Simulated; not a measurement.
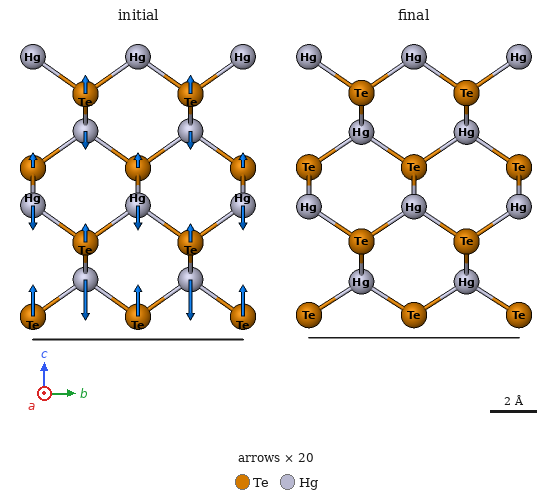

The structure of a slab of composition HgTe (cut from the F-43m phase) before (left) and after (right) a relaxation, at one scale. The blue arrows give the displacements, 20 times their true length.

The picture is a ball-and-stick view of the 2 × 2 repeat of the cell, outlined in the plane, without the vacuum, seen along the a axis.

The slab is the (1 0 0) face of HgTe.

Computed with DFT PBEsol, scalar-relativistic, plane waves, PAW. Settings: plane-wave cutoff 420 eV; k-point mesh 8 × 8 × 1; occupations gaussian; smearing width 0.1 eV; no spin polarisation; dipole correction; atoms relaxed in a fixed cell; force threshold 0.02 eV/Å; at most 60 steps.

> What changed between the two?

The atom that moves furthest relative to the structure's centre is a Hg atom (0.091 Å along the normal (−c)). By element the largest moves are Hg 0.091 Å, Te 0.072 Å. The cell stays as it was. Among the contacts that change: Hg–Te 2.820 → 2.729 Å, Hg–Te 2.820 → 2.899 Å, Hg–Te 2.820 → 2.764 Å, Hg–Te 2.820 → 2.869 Å. Bond angles that change, for instance: Hg–Te–Hg 109.5° → 115.0°, Te–Hg–Te 109.5° → 115.0°, Hg–Te–Hg 109.5° → 105.2°. After 4 accepted moves (5 points after the start) the energy has fallen by 65.2 meV per cell of the calculation. Largest force component: 0.58 eV/Å at the start, 0.005 eV/Å at the end. 1 step only repeated the SCF at the same geometry. The run took 7.1 min on 4 threads of Arm Neoverse N1, with other jobs on the host, peak memory 1.7 GiB.
